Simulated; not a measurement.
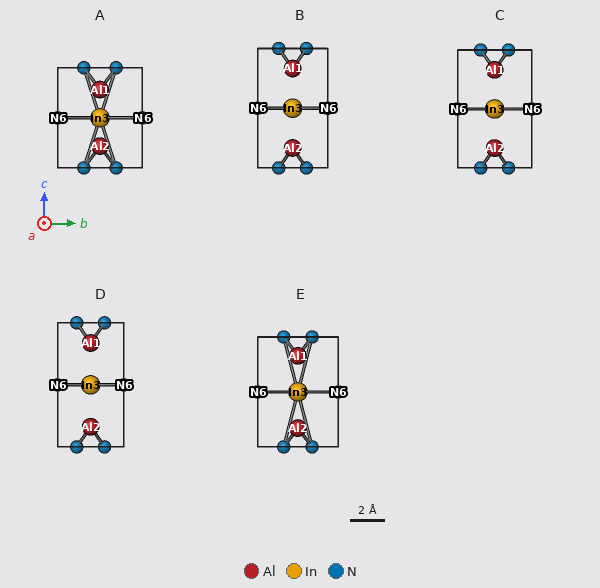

5 geometries from one relaxation of solid Al$_{2}$InN$_{3}$ (a generated structure, set up in Pmmm) (coarse preliminary run), in shuffled order. The picture is a ball-and-stick view of the cell of the calculation, seen along the a axis.

The calculation used DFT PBE, scalar-relativistic, plane waves, PAW. Set-up: plane-wave cutoff 420 eV; k-point mesh 6 × 4 × 4; occupations gaussian; smearing width 0.1 eV; collinear spin; cell and atoms relaxed; force threshold 0.04 eV/Å; at most 70 steps.

Order the frames from highest to lowest energy.

A, E, C, B, D. They are steps 0, 2, 4, 5, 13, at +5.932 eV per cell of the calculation, +1.246 eV per cell of the calculation, +0.408 eV per cell of the calculation, +0.247 eV per cell of the calculation relative to the last. Over 10 accepted moves (13 points after the start) the energy falls by 5.932 eV per cell of the calculation. The largest force component goes from 8.7 to 0.028 eV/Å. The pressure goes from 12.88 to −0.07 GPa. At 3 points the geometry stayed and the basis and grid were re-selected for the new cell (energy shift of 0.128 eV per cell of the calculation at most each time). The largest moves relative to the cell, 0.41 Å, are those of Al atoms. By element the largest moves are Al 0.41 Å, N 0.08 Å. In stays in place. The volume changes by −8.8 %, with a 2.969 → 2.802 Å (−5.6 %), b 5.129 → 3.999 Å (−22.0 %), c 6.055 → 7.499 Å (+23.8 %). Near-neighbour distances that change, for instance: In–N 3.181 → 3.842 Å, Al–In 2.265 → 2.893 Å, In–N 2.963 → 2.442 Å, Al–Al 2.634 → 2.437 Å. Among the angles between lasting bonds that change: Al–N–Al 127.6° → 131.3°, Al–N–Al 84.3° → 86.9°, N–Al–N 84.3° → 86.9°. The space group stays Pmmm (No. 47). The program noted that the starting moments weren't kept. The run may lie on a higher electronic state than the lowest, so the end point isn't shown to be the ground-state structure. Cost: 7.8 min on 1 thread of AMD EPYC (Zen 3) (shared host), peak memory 0.67 GiB.
